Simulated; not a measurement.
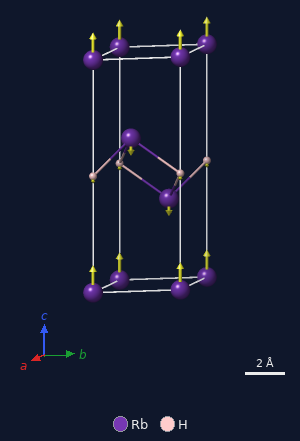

Lattice vibrations of crystalline Rb3H (a generated structure), space group P-3m1 (No. 164), at the zone centre. The optical levels lie at 13 (×2), 31 (×2), 42, 63, 286, 300 (×2) cm⁻¹. One mode is drawn. The yellow arrows are the displacements of the atoms (eigenvector over the root of the mass), of arbitrary overall length and sign. The picture is a ball-and-stick view of the cell of the calculation, seen slightly off an axis.

Computed with an electronic-structure code, DFT PBE, scalar-relativistic, plane waves, PAW. (plane-wave cutoff 420 eV; k-point mesh 12 × 12 × 4; occupations fermi dirac; smearing width 0.15 eV; no spin polarisation)

The frequencies depend somewhat on the k-mesh and the smearing.

To which level does it belong?

Answer. The level at 42 cm⁻¹. This is the A₂u mode, optical level 3 of 6, counted from below, infrared-active by symmetry. The Rb (1a) sublattice moves against the Rb (2d) and H sublattices, along c. In this calculation the crystal has no gap, so free carriers would screen its infrared response.

Timing: the PBE phonon run behind this took 27 min (wall time) on one thread of Arm Neoverse N1, with a peak memory of 1.8 GiB. Launch command: `dft run input.yaml --threads 1 --pin off --max-ram 3072MiB --backend cpu --events-out ev --progress --plain --runs-dir out`. The host was shared, so the time is rough. The program was a development build.
